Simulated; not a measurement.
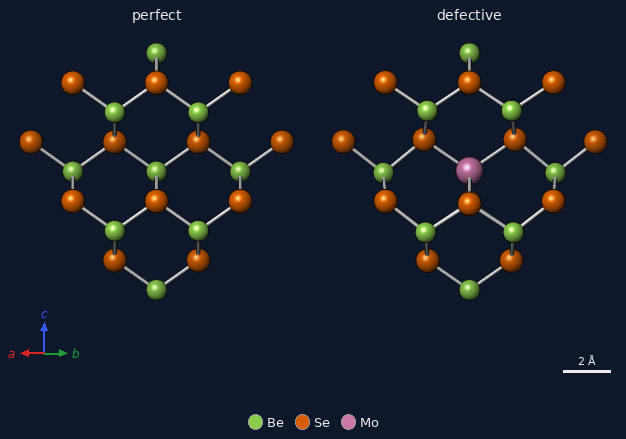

Left: perfect BeSe. Right: the same region with one point defect, after relaxing the atoms in a supercell of 64 sites. Style: ball-and-stick. Shown: the atoms within 6.0 Å of one point, in a slice 5.0 Å thick across the line of sight, along [110].

All numbers below come from an electronic-structure code, DFT, PBEsol, PAW, plane waves. (plane-wave cutoff 420 eV; k-point mesh 1 × 1 × 1; mesh shifted by (0.25, 0.25, 0.25); no spin polarisation) Fermi-Dirac smearing of 0.01 eV. A uniform background neutralises the charged cell. The axes drawn are those of the host's conventional cell.

**What kind of defect was made?**

A beryllium atom is replaced by molybdenum.

The charge state of the cell is +2.

**How does the lattice respond?**

In the host the Be atom has 4 Se at 2.22 Å; the Mo atom ends with 4 Se at 2.39 Å. Of the host's atoms, a selenium atom moves furthest from its site, by 0.19 Å. The Mo atom itself moves about 0.06 Å from where it was put, the exact value depending on how a shift of the host is counted.

Limits of the set-up: the cell is charged, on a uniform background, and energies carry no finite-size correction.

Time and hardware: a run of the PBEsol relaxation behind this (64 atoms in its input) needed 4.5 s of wall time on one NVIDIA GB200 GPU, with 8 threads of Arm Neoverse V2. The machine was shared, so the time is rough. The program was a development build.
